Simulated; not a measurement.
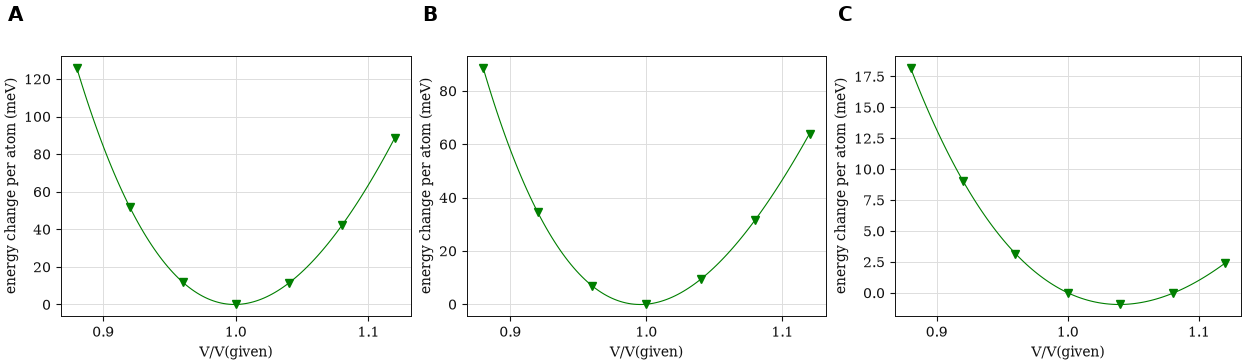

Each panel shows the energy change per atom against V/V(given) for one of these solids: Hf, P6/mmm (No. 191), 22.9 Å³/atom; Ni, Pm-3m (No. 221), 13.3 Å³/atom; Yb, Fd-3m (No. 227), 98.7 Å³/atom.

How it was computed, with an electronic-structure code: plane-wave DFT, scalar-relativistic PAW made under PBE with cores redone for the functional, no dispersion; the given relaxed cell is scaled uniformly, energy at zero smearing counts from the unscaled cell, pressure at the given Fermi-Dirac smearing is positive in compression. Level: BLYP, no spin polarisation.

**Match the panels to the solids.**

A is Hf (energy change per atom from 0 meV to 126 meV, V0 22.92 Å³/atom, B0 102 GPa); B is Ni (energy change per atom from 0.00 meV to 88.69 meV, V0 13.2 Å³/atom, B0 126 GPa); C is Yb (energy change per atom from −0.93 meV to 18.20 meV, V0 102.5 Å³/atom, B0 1.95 GPa).

For Ni, limits of the calculation: held non-magnetic: a magnetic state may lie lower.

Run times: 21 timed runs behind this (BLYP equation of state) took 0.7 to 8.8 s of wall time each (median 3 s), on 2 threads of Arm Neoverse V1 or Arm Neoverse V2 (where recorded). Some hosts were shared, so the times are rough. The program was a development build.
